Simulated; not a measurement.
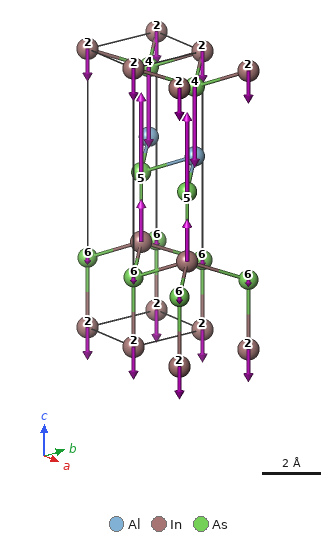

This is a relaxation of crystalline AlIn₂As₃ (a generated structure, set up in P3m1) (coarse preliminary run). The starting structure is drawn; purple arrows show the displacements (the part carried along by the change of the cell is left out), magnified 20 times.

A ball-and-stick model of the cell of the calculation, repeated 2 × 1 × 1 with one cell outlined, seen slightly off an axis.

Theory: DFT PBE, scalar-relativistic, plane waves, PAW.

Input
```yaml
crystal:
  lattice:
    - [4.02421951, 0.0, 0.0]
    - [-2.01210976, 3.48507633, 0.0]
    - [0.0, 0.0, 9.85728442]
  atoms:
    - { symbol: Al, position: [0.33333333, 0.66666667, 0.66666667] }
    - { symbol: In, position: [0.0, 0.0, 0.0] }
    - { symbol: In, position: [0.66666667, 0.33333333, 0.33333333] }
    - { symbol: As, position: [0.33333333, 0.66666667, 0.91666667] }
    - { symbol: As, position: [0.66666667, 0.33333333, 0.58333333] }
    - { symbol: As, position: [0.0, 0.0, 0.25] }
basis:
  ecutwfc: 420
kpoints:
  mp_grid: { grid: [6, 6, 2] }
hamiltonian:
  xc: pbe
scf:
  occupations: { method: gaussian, width: 0.1 }
  lower_state_search: "off"
output:
  forces: true
  stress: true
  eigenvalues: true
relax:
  adjacent_minimum: "off"
  f_tol: 0.04
  max_steps: 70
  cell: { stress_tol: 0.4 }
```

Run as
```bash
dft run input.yaml --threads 1 --pin off --max-ram 2560MiB --backend cpu --events-out ev --progress --plain --runs-dir out
```

Which element moves most?

Answer. Arsenic: up to 0.14 Å, against 0.08 Å for indium.

What happened in the run?

Answer. The energy falls by 208 meV per atom in 3 accepted moves (4 points after the start). Largest force component: 1.7 eV/Å at the start, 0.016 eV/Å at the end. The pressure goes from 14.98 to 0.08 GPa. The SCF was repeated once at an unchanged geometry on a basis and grid sized afresh for the cell, which shifted the energy by 1.3 meV per atom at most. As4 moves most relative to the cell: 0.14 Å along −c. By element the largest moves are As 0.14 Å, In 0.08 Å. Al stays in place. The drawn cell changes as follows: a = b 4.024 → 4.262 Å (+5.9 %), c 9.857 → 10.457 Å (+6.1 %); the volume changes by +19.0 %. Among the contacts that change: In3–As5 2.464 → 2.680 Å, In2–As6 2.464 → 2.660 Å, In2–As4 2.464 → 2.640 Å, Al1–As5 2.464 → 2.566 Å. Bond angles that change, for instance: Al1–As5–In3 109.5° → 106.5°, As4–Al1–As5 109.5° → 106.5°, Al1–As5–Al1 109.5° → 112.3°. The space group stays P3m1 (No. 156). Cost: 56 s on 1 thread of Intel(R) Xeon(R) Processor @ 2.70GHz (shared host), peak memory 0.45 GiB.
